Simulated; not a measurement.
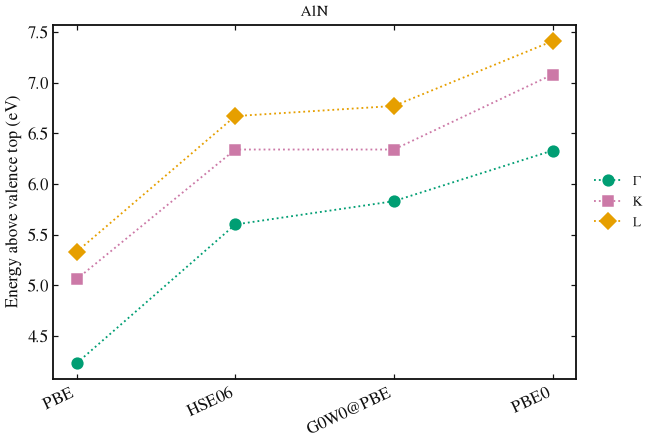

Lowest conduction level at each named k point, counted from the valence-band top at Γ, by several methods on one cell of wurtzite AlN, space group P6_3mc, 4 atoms in the cell, relaxed with r2SCAN; a = 3.107 Å, c = 4.979 Å (hexagonal axes). All runs are without spin-orbit coupling and carry no moments. The cell is at 5 GPa in PBE.

| method | program | Γ (eV) | K (eV) | L (eV) |
| --- | --- | --- | --- | --- |
| PBE | unnamed code | 4.23 | 5.06 | 5.33 |
| HSE06 | unnamed code | 5.60 | 6.34 | 6.67 |
| G0W0@PBE | unnamed code | 5.83 | 6.34 | 6.77 |
| PBE0 | unnamed code | 6.33 | 7.08 | 7.41 |

### One method is left out: G0W0@PBE0. Predict its row. It was run as: PBE0, built-in PAW set, 6×6×4 k mesh, 420 eV cutoff, fixed occupations, G0W0 with empty bands 228, screening cutoff 180 eV and frequency treatment contour deformation.

It starts from PBE0, whose row gives 6.33 eV at Γ. G0W0@PBE0 gives 6.78 eV at Γ, 7.35 eV at K and 7.76 eV at L, which is +0.45 eV from PBE0 at Γ.

### Does G0W0@PBE0 shift these levels rigidly from PBE0?

The shifts are +0.45 eV at Γ, +0.27 eV at K and +0.35 eV at L, and at points that aren't plotted +0.48 eV (A), +0.34 eV (M) and +0.37 eV (H): over the named points that both runs hold, a spread of 0.21 eV on a mean of 0.38 eV, so one shift doesn't describe them.

### How do the methods rank at Γ?

From low to high: PBE 4.23, HSE06 5.60, G0W0@PBE 5.83, PBE0 6.33, G0W0@PBE0 6.78 eV.

Settings. PBE: built-in PAW set, 12×12×6 k mesh, 420 eV cutoff, Fermi-Dirac smearing of 0.02 eV. HSE06: built-in PAW set, 6×6×4 k mesh, 420 eV cutoff, fixed occupations. G0W0@PBE: PBE, built-in PAW set, 6×6×4 k mesh, 420 eV cutoff, fixed occupations, G0W0 with empty bands 124, screening cutoff 120 eV and frequency treatment contour deformation. PBE0: built-in PAW set, 6×6×4 k mesh, 420 eV cutoff, fixed occupations.

These are five of the 11 methods that were run on this cell. HSE06, PBE0 and G0W0@PBE0: the PAW data sets were made with another functional. LDA, GGA and most meta-GGA functionals understate gaps. The GW runs differ in bands or cutoffs. The GW values are at finite bands, cutoffs and mesh, short of the basis limit.

Time and hardware: 5 timed runs behind this (inputs of 4 atoms) took 1.8 to 36 s of wall time each (median 28 s), on 2 to 4 threads of various AMD EPYC and Intel Xeon processors, plus one NVIDIA H100 GPU for one of the runs. Of these: PBE single point, 1.8 s on 2 threads; HSE06 single point, 21 s on 2 threads; PBE0 single point, 28 s on 4 threads. The times give a sense of scale, and aren't a controlled comparison. The hosts were shared, so the times are rough. The program was a development build.
